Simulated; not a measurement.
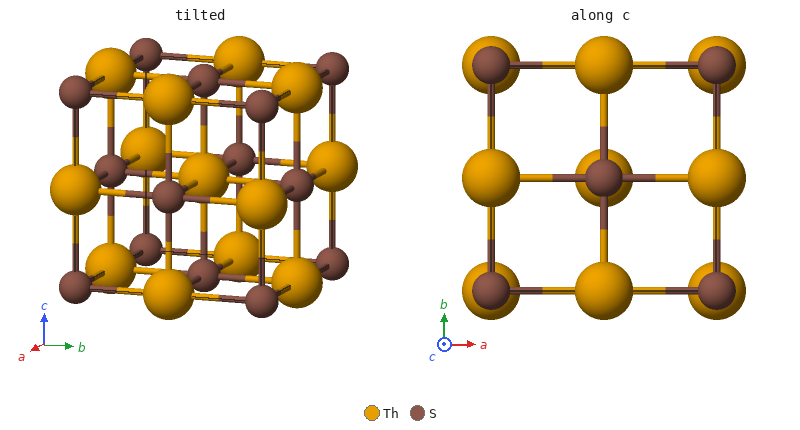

Shown here is a ball-and-stick view of the crystal, taken slightly off an axis and along the c axis. One conventional unit cell is framed, with atoms on its boundary repeated.

Lattice: a = 5.845 Å, b = 5.845 Å, c = 5.845 Å, α = 90.00°, β = 90.00°, γ = 90.00°.

Sticks mark S–Th up to 3.68 Å (cut-off distances).

Q: Which compound is drawn?

A: ThS. The cell holds 4 Th, 4 S, counting shared atoms by their share.

Q: What kind of lattice is this?

A: Face-centred cubic.

Q: Structure type?

A: Rock salt (NaCl type).

The structure comes from a structure type known for this compound. The cell was then strained or its atoms displaced on purpose. It went into a calculation with the program.

At this level of theory the cell isn't at rest (stretched, at -7 GPa), so its distances can differ from those at equilibrium, the more so the softer the solid.

Time and hardware: the PBE single point behind this (2 atoms in its input) took 1.9 s of wall time on 2 threads (processor not recorded). The program was a development build.
